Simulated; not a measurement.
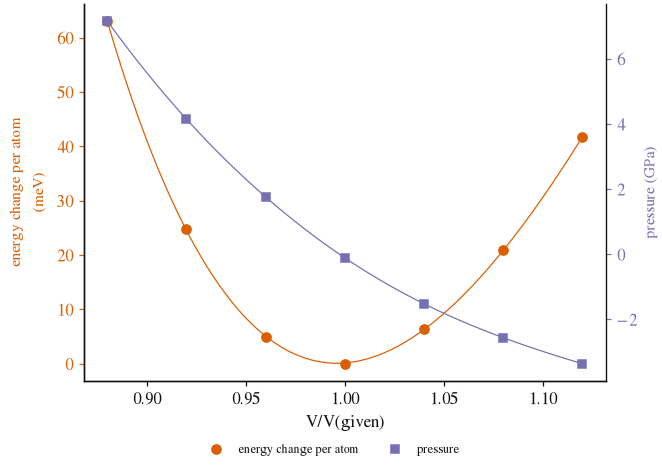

The picture above shows the energy change per atom and pressure against V/V(given) for In, space group Pm-3m (No. 221).

Cell as given: a = 3.014 Å, b = 3.014 Å, c = 3.014 Å, α = 90.00°, β = 90.00°, γ = 90.00°; 1 atom.

Computed with an electronic-structure code: plane-wave DFT, scalar-relativistic PAW made under PBE with cores redone for the functional, no dispersion; the given relaxed cell is scaled uniformly, energy at zero smearing counts from the unscaled cell, pressure at the given Fermi-Dirac smearing is positive in compression. Level: PBEsol, no spin polarisation.

wave cutoff 420 eV; smearing width 0.1 eV; k mesh 12×12×12.

V(given) is 27.39 Å³/atom.

Question: How stiff is the solid, and where is its volume at rest?

Answer: A third-order Birch–Murnaghan fit gives V0 = 27.28 Å³/atom, B0 = 41.2 GPa and B′ = 5.8.

Question: What does the pressure do across the range?

Answer: It falls from 7.16 GPa at V/V(given) 0.88 to −3.36 GPa at 1.12, and changes sign near 1.00.

Run times: 7 timed runs behind this (PBEsol equation of state) took 0.7 to 1.2 s of wall time each (median 0.81 s), on 2 threads of Arm Neoverse V2. The hosts were shared with other jobs. The program was a development build.
